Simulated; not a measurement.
# Cd₄TeSe₃: what the fields show

Input file:

```
crystal:
  lattice:
    - [6.2386605197, 0.0, 0.0]
    - [0.0, 6.2386605197, 0.0]
    - [0.0, 0.0, 6.2386605197]
  atoms:
    - { symbol: Cd, position: [0.7415917998, 0.7415917998, 0.2584082002] }
    - { symbol: Cd, position: [0.7415917998, 0.2584082002, 0.7415917998] }
    - { symbol: Cd, position: [0.2584082002, 0.7415917998, 0.7415917998] }
    - { symbol: Cd, position: [0.2584082002, 0.2584082002, 0.2584082002] }
    - { symbol: Te, position: [0.0, 0.0, 0.0] }
    - { symbol: Se, position: [0.0, 0.5, 0.5] }
    - { symbol: Se, position: [0.5, 0.0, 0.5] }
    - { symbol: Se, position: [0.5, 0.5, 0.0] }
basis:
  ecutwfc: 420
kpoints:
  mp_grid: { grid: [6, 6, 6] }
hamiltonian:
  xc: pbe
scf:
  occupations: { method: gaussian, width: 0.02 }
output:
  forces: true
  stress: true
  eigenvalues: true
  write_density: true
  write_potential: true
  elf: true
  volumetric_format: npy
relax:
  adjacent_minimum: "off"
  f_tol: 0.01
  max_steps: 30
```

Command:

```sh
dft run input.yaml --threads 1 --pin off --max-ram 2560MiB --backend cpu --events-out ev --progress --plain --runs-dir out
```

Below, planes, directions and counts refer to the conventional cell (a = 6.24 Å, b = 6.24 Å, c = 6.24 Å, α = 90.00°, β = 90.00°, γ = 90.00°).

Space group P-43m; a structure generated by program, which may or may not match a known phase; changed on purpose from its base cell (volume × 0.97, shape and atoms relaxed).

Method: DFT PBE, scalar-relativistic, plane waves, PAW.

Core electrons are frozen (PAW), and the valence fields are smoothed inside the atomic spheres.

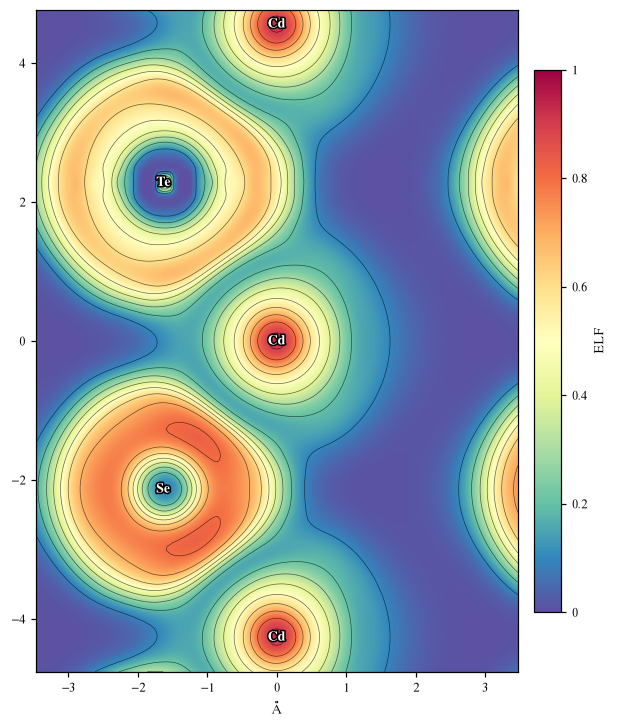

Figure 1. Electron localisation function on the (11̄0) plane of the conventional cell.

Read the bonding off the picture.

Answer.
- The plane passes through Cd, Te and Se nuclei.
- Cd–Se (2.67 Å): the ELF is about 0.40 at the midpoint and 0.15 at its lowest between the atoms.
- Cd–Te (2.79 Å): the ELF is about 0.50 at the midpoint.
- The features right at Cd lie inside the PAW spheres, where the map follows smoothed inner orbitals and isn't to be read closely.

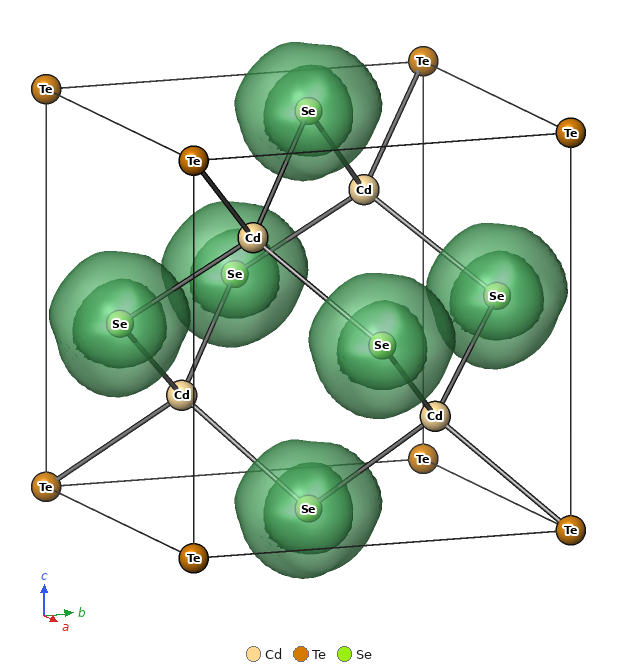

Figure 2. Isosurface of the ELF at 0.75 (green), seen slightly off an axis. Core shells and regions of very low density are left out. Sticks mark near contacts.

Identify the bonds, lone pairs and shells in this picture.

Answer. The surface consists of three regions wrapped around Se (the valence shell of each), counted in one cell of 8 atoms. Regions shared between cells count once.

Metal or insulator at this level of theory?

Answer. It is gapped, with a Kohn–Sham gap of 0.49 eV on the k-point mesh (the band edges may lie off the mesh, which would make the gap smaller).

Time and hardware: the PBE relaxation behind this (8 atoms in its input) took 2.2 min of wall time on one thread of Intel Xeon at 2.5 GHz (Skylake/Cascade Lake), with a peak memory of 0.69 GiB. The host was shared, and the program was a development build.
